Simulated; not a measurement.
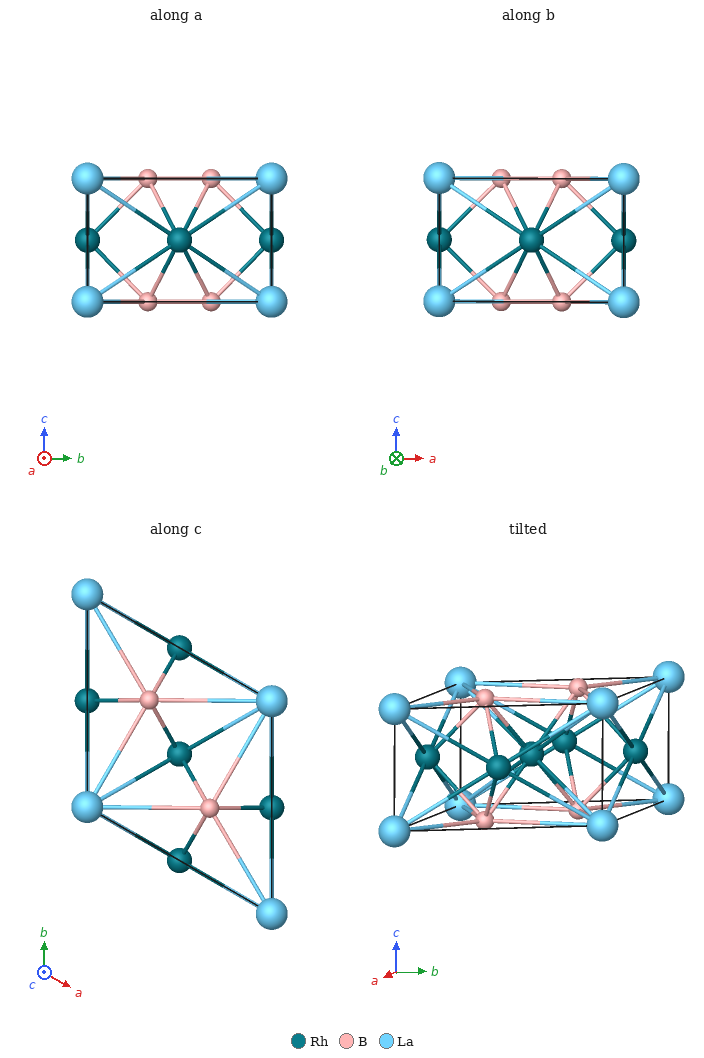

View along the a axis, along the b axis, along the c axis and slightly off an axis, drawn as a ball-and-stick model. The frame is the unit cell; atoms at its boundary are shown with their periodic copies.

Lattice parameters: a = 5.5681 Å, b = 5.5545 Å, c = 3.2185 Å, α = 89.825°, β = 90.350°, γ = 120.081°.

Transcribe the picture into a CIF in P1 with every atom of the cell, with free fractional coordinates to two decimals.

Answer.
```cif
data_structure
_symmetry_space_group_name_H-M 'P 1'
_symmetry_Int_Tables_number 1
_cell_length_a 5.5681
_cell_length_b 5.5545
_cell_length_c 3.2185
_cell_angle_alpha 89.825
_cell_angle_beta 90.350
_cell_angle_gamma 120.081
_cell_volume 86.13
loop_
_atom_site_label
_atom_site_type_symbol
_atom_site_fract_x
_atom_site_fract_y
_atom_site_fract_z
_atom_site_occupancy
Rh1 Rh 0.00 0.50 0.50 1
Rh2 Rh 0.50 0.50 0.50 1
B1 B 0.34 0.67 0.00 1
Rh3 Rh 0.50 0.00 0.50 1
La1 La 0.00 0.00 0.00 1
B2 B 0.66 0.33 0.00 1
```

Origin: a generated cell, made by putting these elements into a known structure type (the compound may or may not exist in this form); unrelaxed. It went into a calculation with the program.

At this level of theory the cell isn't at rest (stretched, at -7 GPa), so its distances can differ from those at equilibrium, the more so the softer the solid.

Run time: the run behind this (6 atoms in its input) took 67 s (wall time) on one thread (processor not recorded). The program was a development build.
